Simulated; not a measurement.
## Geometry relaxation, with input and output: C

The run: geometry relaxation of C (1 atom in the cell). Method and program: DFT PBE, scalar-relativistic, plane waves, PAW, no spin polarisation.

The structure was made by a generator, so it may or may not be a known phase. Figures and captions count atoms from 1; the log counts them from 0 in places.

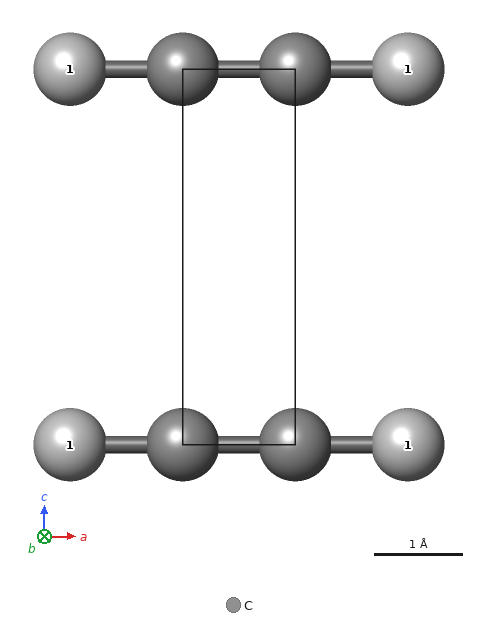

**Figure 1.** The starting structure (ball-and-stick view of the cell of the calculation, along the b axis; neighbours outside the cell are drawn fainter; atoms are numbered from 1 in the order of the input). An atom can appear more than once, as a periodic image.

**Key numbers**

```tsv
quantity	value
outcome	converged
space group (tolerance 0.01 Å)	P4/mmm (123)
electrons treated	4
free energy	−249.9735 eV
Fermi energy	−0.882 eV
gap on the k-point mesh	none (metallic)
pressure	0.01 GPa
final volume	23.40 Å³
largest force (length of the vector) at the end	under 0.001 eV/Å
final cell	a = 1.282 Å, b = 4.268 Å, c = 4.276 Å, α = 90.00°, β = 90.00°, γ = 90.00°
hardware	1 thread of Intel Xeon @ 2.50GHz (Skylake/Cascade Lake), 189 GiB of memory available, shared host
wall time	64 s
peak memory	0.6 GiB
```

**Notes**

Warnings of the run: the exchange-correlation potential is rough where the density is thin.

**Input**
```yaml
crystal:
  lattice:
    - [1.2822880008, 0.0, 0.0]
    - [0.0, 4.267527303, 0.0]
    - [0.0, 0.0, 4.2764804155]
  atoms:
    - { symbol: C, position: [0.0, 0.5, 0.0] }
basis:
  ecutwfc: 420
kpoints:
  mp_grid: { grid: [42, 14, 14] }
hamiltonian:
  xc: pbe
scf:
  occupations: { method: gaussian, width: 0.1 }
output:
  forces: true
  stress: true
  eigenvalues: true
  write_density: true
  write_potential: true
  elf: true
  volumetric_format: npy
relax:
  adjacent_minimum: "off"
  f_tol: 0.01
  max_steps: 80
  cell: { stress_tol: 0.05 }
```

Launched with:
```bash
dft run input.yaml --threads 1 --pin off --max-ram 2560MiB --backend cpu --events-out ev --progress --plain --runs-dir out
```

**Log**
```
Engine: dft, x86_64-unknown-linux-gnu
Pseudopotentials: kind: paw
Pseudopotential: C, paw, valence charge 4, recommended cutoff 420 eV (normal), C.paw
Functional definition: PBE
  parameter kappa = 0.804
  parameter beta = 0.06672455060314922
  exchange = pbe_x(kappa = kappa, mu = beta*pi^2/3)
  correlation = pbe_c(beta = beta)
Crystal: 1 atoms, lattice volume = 23.402 Å³
Basis set: ecut = 420 eV, 445 PW (Γ), exchange–correlation on 18×60×60 points (8 copies of the dense FFT grid, shifted against one another)
Bands: 6, of which v1, the nominal top of the filled ones, is band 2 counted from 1 (1 counted from 0)
Symmetry: 8 space group operations
Space group: Pmmm (ITA 47), of the structure as read, at distance tolerance 2.9e-5 Å
k-points: 1408 of 8232
Non-local potential: C, projectors of the file, l = 0: 2, l = 1: 2, l = 2: 1
PAW form: soft (Blöchl's): semilocal exchange-correlation on the pseudo side does not see the compensation charge
PAW one-centre angular grid: C, 110 points (default); XC on 64 Gauss nodes
Initial density: superposition of atomic densities (neutral atoms: chi_scale 0, normalization atom), corrected by the library's trained network
Initial wavefunctions: pseudopotential atomic-orbital guess
Functional: x = pbe(κ = 0.804, μ = 0.2195149727645171), c = pbe(β = 0.06672455060314922)
SCF iter   1: F=—  HF=-249.972015 eV  |F-HF|=—  |Δ(HF+E_count)|=         —  Δρ=5.30e-3  dr2=2.33e-3  ethr=1.77e-3  ⟨swp⟩=4.7  Hψ=71734  notcnv=0
preconditioner: auto → none  [insulator: Δε(μ)=0.611 eV  Ē_g=19.367 eV  σ=0.100 eV  W_gap=1.00  n_scr=4 (ndim 8)  ℏωp=15.4 eV  f_vac=0.390  D(μ)=0.00/eV (n_scr^D=0)  ε∞_Penn≈1.6]
SCF iter   2: F=—  HF=-249.973236 eV  |F-HF|=—  |Δ(HF+E_count)|=   1.22e-3  Δρ=2.63e-3  dr2=5.78e-4  ethr=5.82e-5  ⟨swp⟩=2.0  Hψ=22730  notcnv=0  defer=372
SCF iter   3: F=—  HF=-249.973462 eV  |F-HF|=—  |Δ(HF+E_count)|=   2.25e-4  Δρ=1.02e-4  dr2=8.75e-7  ethr=1.44e-5  ⟨swp⟩=2.1  Hψ=10203  notcnv=0  defer=372
SCF iter   4: F=—  HF=-249.973461 eV  |F-HF|=—  |Δ(HF+E_count)|=   4.02e-7  Δρ=1.73e-5  dr2=2.72e-8  ethr=2.19e-8  ⟨swp⟩=2.3  Hψ=11053  notcnv=0  defer=372
iter 5 did not close the SCF: its close was put off for the readings that it lacked (scf_convergence_deferred on its scf_iter line)
SCF iter   5: F=-249.973461 eV  HF=-249.973461 eV  |F-HF|=7.97e-10  |Δ(HF+E_count)|=   1.56e-8  Δρ=4.97e-6  dr2=2.95e-9  ethr=6.80e-10  ⟨swp⟩=2.3  Hψ=10861  notcnv=0  defer=372
SCF iter   6: F=-249.973461 eV  HF=-249.973461 eV  |F-HF|=1.56e-12  |Δ(HF+E_count)|=  6.77e-11  Δρ=9.46e-7  dr2=5.17e-11  ethr=7.39e-11  ⟨swp⟩=6.1  Hψ=40643  notcnv=0
SCF 1 converged in 6 iterations: F = -249.973461 eV  dr2 = 5.17e-11
  greatest PAW one-centre occupation: 0.693 electrons in one spin orbital (limit 2), on the C atom at site 0 (counted from 0), in its partial waves of l = 0
relax step   1: F+E_penalty+E_count = -249.97346128 eV  Δ(F+E_penalty+E_count) = +0.000e0 eV  max|allowed force component| = 0.000e0 eV/Å  Δτ_max = 0.0000 Å  P = +0.014 GPa  Ω = 23.402 Å³  (6 SCF iters, dr2 threshold 1.00e-7 eV, accepted)
Initial density: handed on by an earlier stage of this run
Initial wavefunctions: pseudopotential atomic-orbital guess (no wavefunctions were taken with the density)
iter 1 solved again at ethr=1.74e-7 eV; its pass at ethr=3.10e-3 eV (dr2=6.94e-6 eV) is discarded
SCF iter   1: F=—  HF=-249.973462 eV  |F-HF|=—  |Δ(HF+E_count)|=         —  Δρ=2.25e-6  dr2=1.00e-9  ethr=1.74e-7  ⟨swp⟩=3.0  Hψ=96296  notcnv=0
eigensolver tolerance schedule: the retry pair's looser diagonalisation over-reported the residual by 6935.71 of it (diagonalisation noise at 0.63 of the residual, at the tolerance the schedule requests for it); recorded, not acted on — ethr = c·dr2/N_el stays at c = 1.0e-1
preconditioner: auto → none  [insulator: Δε(μ)=0.612 eV  Ē_g=19.385 eV  σ=0.100 eV  W_gap=1.00  n_scr=4 (ndim 8)  ℏωp=15.4 eV  f_vac=0.377  D(μ)=0.00/eV (n_scr^D=0)  ε∞_Penn≈1.6]
SCF iter   2: F=—  HF=-249.973461 eV  |F-HF|=—  |Δ(HF+E_count)|=   9.11e-7  Δρ=1.22e-6  dr2=5.49e-10  ethr=2.50e-11  ⟨swp⟩=3.2  Hψ=14170  notcnv=0
SCF iter   3: F=—  HF=-249.973461 eV  |F-HF|=—  |Δ(HF+E_count)|=   1.25e-9  Δρ=7.75e-7  dr2=1.87e-10  ethr=1.37e-11  ⟨swp⟩=1.5  Hψ=9859  notcnv=0
SCF iter   4: F=—  HF=-249.973461 eV  |F-HF|=—  |Δ(HF+E_count)|=   1.02e-9  Δρ=2.82e-7  dr2=2.05e-11  ethr=4.66e-12  ⟨swp⟩=1.6  Hψ=10019  notcnv=0
SCF iter   5: F=-249.973461 eV  HF=-249.973461 eV  |F-HF|=4.01e-11  |Δ(HF+E_count)|=  1.80e-10  Δρ=1.22e-7  dr2=4.32e-12  ethr=1.00e-12  ⟨swp⟩=5.4  Hψ=25194  notcnv=0
SCF 2 converged in 5 iterations: F = -249.973461 eV  dr2 = 4.32e-12
relax step   2: F+E_penalty+E_count = -249.97346128 eV  Δ(F+E_penalty+E_count) = -3.780e-12 eV  max|allowed force component| = 0.000e0 eV/Å  Δτ_max = 0.0000 Å  P = +0.014 GPa  Ω = 23.402 Å³  stress off target by 3.79e-2 GPa  SCF on the basis re-selected at this cell (its energy is not comparable with the rows above)  (5 SCF iters)
```

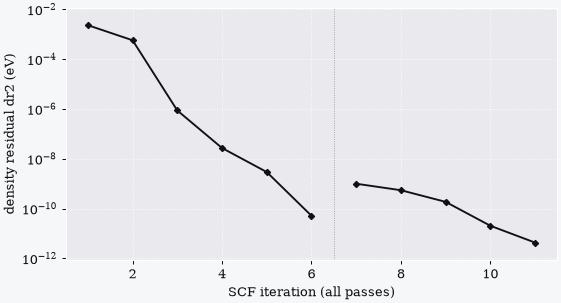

**Figure 2.** Convergence of the self-consistent field: density residual dr2 against the SCF iteration. The dotted lines part the SCF passes of the relaxation: geometry steps, rejected trials and re-solves on a re-selected basis. The passes take 6 and 5 iterations.

```
basis re-selected at this cell: Δ(F+E_penalty+E_count) = -3.780e-12 eV, ΔP = -0.000 GPa vs the last step (what re-selecting the basis moved, of the pressure what is left beyond the Pulay correction that the steps carried, after the strain that the cell walked since its last selection, with what the two solves' SCF thresholds leave and, on support functions, any second-order correction that the steps lacked; it is no measure of the basis error at this ecutwfc). This SCF's stress stands 3.79e-2 GPa from its target on what of the cell is left free (relax.cell.stress_tol is 5.00e-2 GPa) and its largest allowed force component is 0.00e0 eV/Å (relax.f_tol is 1.00e-2 eV/Å): within both
WARN: The input density's exchange-correlation potential varies sharply where the density is thin. Do not read a vacuum level from v_tot or v_xc, or from such a field of the output density. On a cell that repeats whose density bears no net charge and no dipole along the vacuum's axis use v_es (v_loc + v_h of the components); under efield.dipole_correction with no amplitude use v_es + v_field, which holds any external_charges[].barrier, or the levels of the report's work_function block, which leave it out; under a non-zero efield.amplitude the vacuum is tilted and has no level; on a cell that repeats and bears such a dipole with no correction it is tilted too, and efield.dipole_correction with no amplitude gives each side of its ramp a level where efield: is served; in a cell that repeats whose density bears a net charge (total_charge, or a fill off its count) it is curved and has none; of a slab under crystal.periodic whose density bears no net charge use v_es, which has a level on each side, short of where the two are joined; of another it falls or rises all the way out and has none; of a slab beside external_charges read slab_vacuum_level instead, which it has where they leave it neutral. The grid or the basis barely resolves most such structure, and the values can differ between equally converged runs; as a rule a tighter scf.convergence.dr2_threshold does not remove it. Where the density itself ripples (under the LDA too) a higher basis.ecutwfc lessens it. The files hold the spikes' plane waves up to the density's cutoff. Files: v_tot and the like, and their columns of v_z.tsv (output.write_potential); v_xc and the like, and their columns of v_comp_z.tsv (output.write_potential_components); where files of the output density stand in their place, no point of their own thin density is over the threshold below, and this is of outcome.potential() and, of a run that writes arrays (npy), the arrays of these names. Measured: with its Gaussian average of σ = 0.25 Å subtracted twice, the exchange-correlation potential is over 0.1 eV at 89 of the grid points where the equally averaged density (valence and model cores) is under 1e-3 e/Å³, and 1.17 eV at the most among them, at an averaged density of 7.9e-4 e/Å³. See output.write_potential in the manual, Limitations
SCF converged after 5 iterations
Free energy (F): -249.973461 eV
Harris-Foulkes:  -249.973461 eV  (|F-HF|=4.01e-11)
Internal energy: -249.973461 eV  (E = F + TS)
E sigma→0 (E₀):  -249.973461 eV
Entropy (-TS):   -0.000000 eV (-0.000 meV/atom)
Fermi energy:    -0.881891 eV
--- Per-component energies (eV) ---
  E_band       = -36.623487
  E_kinetic    = 88.441751
  E_local      = -271.799063  (includes V_loc(G=0)·N_el)
  E_nonlocal   = 27.915294
  E_hartree    = 91.633115
  E_xc         = -46.670611
  E_vxc        = -57.563271  (∫ρ·V_xc dr)
  E_paw        = -99.421796  (= ΣΔE_a)
  E_vpaw       = -6.884468  (= ΣTr[D̂ρ^β])
  E_aug_tail   = 0.000008  (compensation charges beyond the density's cutoff)
  E_ewald      = -40.072160
  E_smearing   = -0.000000  (= −TS)
  E_closure    = 0.000000  (closes the sum)
  Σ components = -249.973461   (vs F -249.973461, Δ=0.00e0)
--- Forces (eV/Å), atoms counted from 1 ---
  atom   1  C      0.00000000     0.00000000     0.00000000
  max |Σ_I F_I| component: 0.00e0 eV/Å
--- Stress (GPa, compression-positive) ---
       -0.030218       0.000000       0.000000
        0.000000       0.037880       0.000000
        0.000000       0.000000       0.034395
  P = ⅓ Tr σ = 0.0140 GPa (0.140 kbar)
--- Band table (eV; the first three rows and the last of 1408) ---
  k-point 0: bands = ["-17.1868", "-6.0474", "-6.0444", "2.8712", "7.2235", "11.7275"]
  k-point 1: bands = ["-17.1851", "-6.0678", "-6.0427", "2.9360", "7.2284", "11.4116"]
  k-point 2: bands = ["-17.1804", "-6.1237", "-6.0380", "3.1249", "7.2149", "10.8699"]
  k-point 1407: bands = ["-9.9542", "7.7568", "10.2168", "10.2179", "21.5376", "21.5449"]
--- Relaxed structure (1 steps of the walk, 1 accepted, 1 SCFs on fresh bases) ---
  F+E_penalty+E_count = -249.97346128 eV   max|allowed force component| = 0.000e0 eV/Å   (the final SCF, on the basis selected at the relaxed cell)
  cell:  # Å, volume = 23.4018 Å³
    - [1.2822880008, 0.0, 0.0]
    - [0.0, 4.267527303, 0.0]
    - [0.0, 0.0, 4.2764804155]
  atoms:
    - { symbol: C, position: [0.0, 0.5, 0.0] }
```

**Trajectory as extended XYZ (Å, eV, eV/Å), 2 frames, from step=1 to step=2**
```
1
Lattice="1.2823 0.0000 0.0000 0.0000 4.2675 0.0000 0.0000 0.0000 4.2765" Properties=species:S:1:pos:R:3:forces:R:3 step=1 energy=-249.97346 pressure_GPa=0.01
C     0.0000    2.1338    0.0000    0.0000   0.0000   0.0000
1
Lattice="1.2823 0.0000 0.0000 0.0000 4.2675 0.0000 0.0000 0.0000 4.2765" Properties=species:S:1:pos:R:3:forces:R:3 step=2 energy=-249.97346 pressure_GPa=0.01
C     0.0000    2.1338    0.0000    0.0000   0.0000   0.0000
```

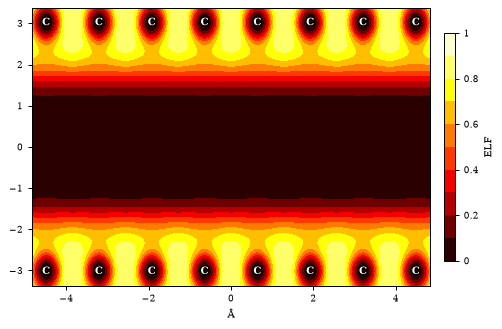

**Figure 3.** Electron localisation function on the (11̄0) plane of the conventional cell. The section cuts through C sites. C–C (1.28 Å): the ELF peaks at about 0.90 between the atoms (inside overlapping PAW spheres, so only a guide) (a multiple bond by its length, whose ELF region spreads away from the axis). The plotted fields are those of the smooth pseudo-waves, so they aren't physical inside the PAW spheres.

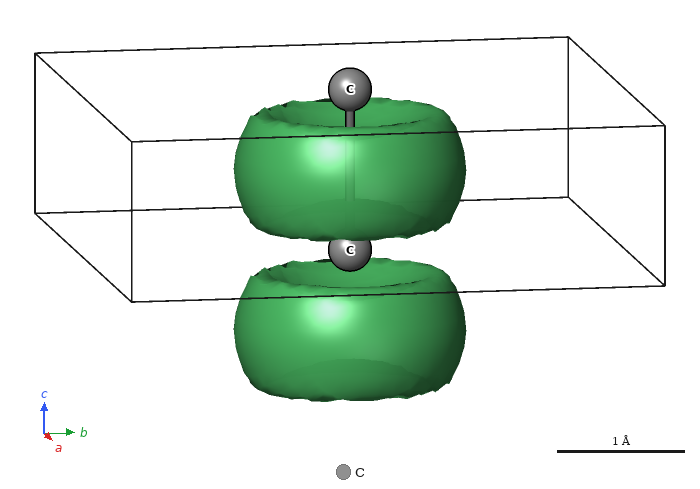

**Figure 4.** Isosurface of the electron localisation function at 0.7 (green), seen slightly off an axis. Core shells and regions of very low density are left out. Sticks mark near contacts. The outline is the cell set on symmetry axes. The ELF exceeds this value in one region between bonded C–C atoms (shared pairs), counted in one cell of 1 atoms. Profiles from the grid: C–C (1.28 Å): the ELF peaks at about 0.90 between the atoms (inside overlapping PAW spheres, so only a guide); a double or triple bond.
